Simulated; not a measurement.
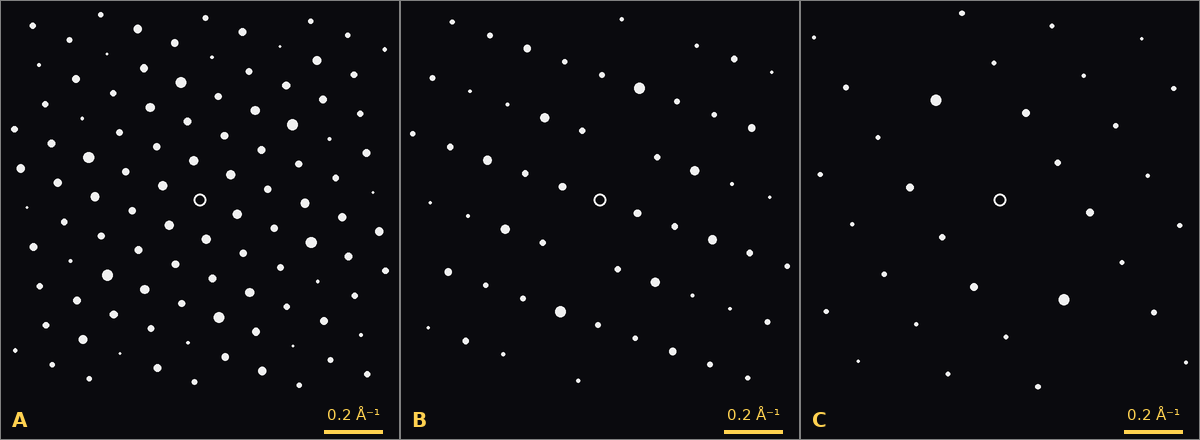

The patterns are kinematic simulations for 200 kV electrons (no multiple scattering; isotropic B = 0.5 Å²).

All three come from AcBr3, space group P6_3/m (No. 176), a = 8.31 Å, c = 4.82 Å (hexagonal axes). Structure: the input geometry of an electronic-structure calculation (not necessarily at equilibrium).

Q: Assign the zone axes [001], [100], [210] to A, B and C.

A: A is [001]: hexagonal net of 1 -1 0 at d = 7.19 Å and 1 0 0 at d = 7.19 Å, at 60.0°. B is [100]: rectangular net of 0 1 0 at d = 7.19 Å and 0 0 1 (itself extinct) at d = 4.82 Å, at 90.0°. C is [210]: rectangular net of 0 0 1 (itself extinct) at d = 4.82 Å and 1 -2 0 at d = 4.15 Å, at 90.0°.

Run time: the PBEsol single point behind this (8 atoms in its input) took 3.6 s on 8 threads of Arm Neoverse V2. The host was shared with other jobs. The program was a development build.
